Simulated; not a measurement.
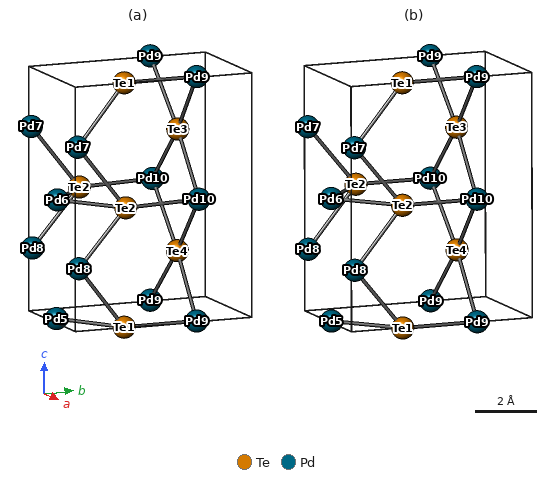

The structure of a crystal of Te₂Pd₃ (a generated structure, set up in P1) (coarse preliminary run) before (left) and after (right) a relaxation, at one scale.

Style: ball-and-stick. Shown: the cell of the calculation, slightly off an axis.

Theory: DFT PBE, scalar-relativistic, plane waves, PAW. (plane-wave cutoff 420 eV; k-point mesh 6 × 4 × 4; occupations gaussian; smearing width 0.2 eV; no spin polarisation; cell and atoms relaxed; force threshold 0.025 eV/Å; at most 60 steps)

What changed between the two?

Answer. The run was cut off at its time limit before the relaxation converged, so the last structure is only a point on the way. Pd5 moves most relative to the cell: 0.10 Å roughly along [−3 −1 −3]. Largest moves by element: Pd 0.10 Å, Te 0.08 Å. The drawn cell changes as follows: a 4.058 → 4.100 Å (+1.0 %), b 6.269 → 6.427 Å (+2.5 %), c 8.190 → 8.218 Å (+0.3 %), α 89.6° → 89.9°, γ 89.8° → 90.0°; the volume changes by +3.9 %. Near-neighbour distances that change, for instance: Te1–Pd5 2.516 → 2.665 Å, Te2–Pd8 2.542 → 2.668 Å, Te2–Pd6 2.547 → 2.665 Å, Te4–Pd5 2.740 → 2.840 Å. Bond angles that change, for instance: Te1–Pd5–Te3 111.8° → 116.2°, Pd5–Te1–Pd9 125.9° → 129.8°, Te1–Pd5–Te4 120.0° → 116.2°. Within 0.06 Å the space group is P1 at the start and P4mm at the end; at a tighter tolerance it can be lower. After 2 geometry steps the energy has fallen by 26.2 meV per atom. Largest force component: 1 eV/Å at the start, 0.033 eV/Å at the end. The pressure goes from 4.50 to −0.12 GPa. The run took 9.1 min on 1 thread of Arm Neoverse V1 (shared host), peak memory 1.1 GiB.
